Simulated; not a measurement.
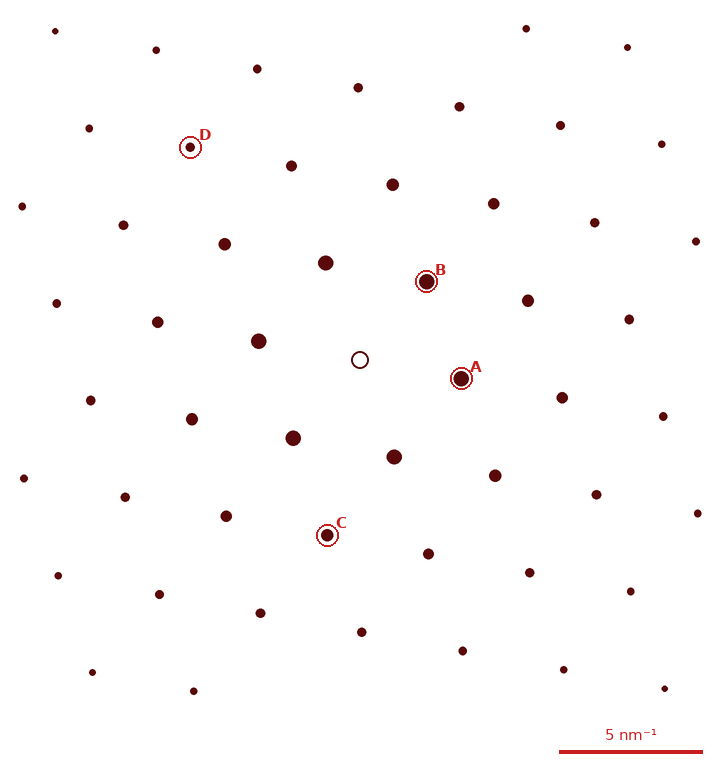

Kinematic zone-axis pattern, calculated for 200 keV electrons with B = 0.8 Å². The zone axis points towards the electron source and the pattern is seen from the source side.

Crystal: Hg, space group P6/mmm (No. 191), a = 3.205 Å, c = 2.974 Å (hexagonal axes). Structure: the geometry relaxed with DFT r2SCAN, scalar-relativistic, plane waves, PAW; the starting structure was generated, so it need not be a known form of this composition.

| atom | site | symmetry | x | y | z |
| --- | --- | --- | --- | --- | --- |
| Hg | 1a | 6/mmm | 0.0000 | 0.0000 | 0.0000 |

Spot A is indexed -1 1 0 and spot B -1 0 0.

**What are the indices of the remaining marked spots?**

C = A − 2B = 1 1 0 (d = 1.603 Å). D = −3A + 2B = 1 -3 0 (d = 1.049 Å).

**Find the zone axis.**

The cross product of A and B is parallel to [001]; every spot obeys hu + kv + lw = 0.

**What are the spacings of A and B and the angle between them?**

d(A) = 2.776 Å, d(B) = 2.776 Å, and the angle is 60.0°.

Time and hardware: the r2SCAN cell relaxation behind this took 2.1 min of wall time on one thread (processor not recorded). The program was a development build.
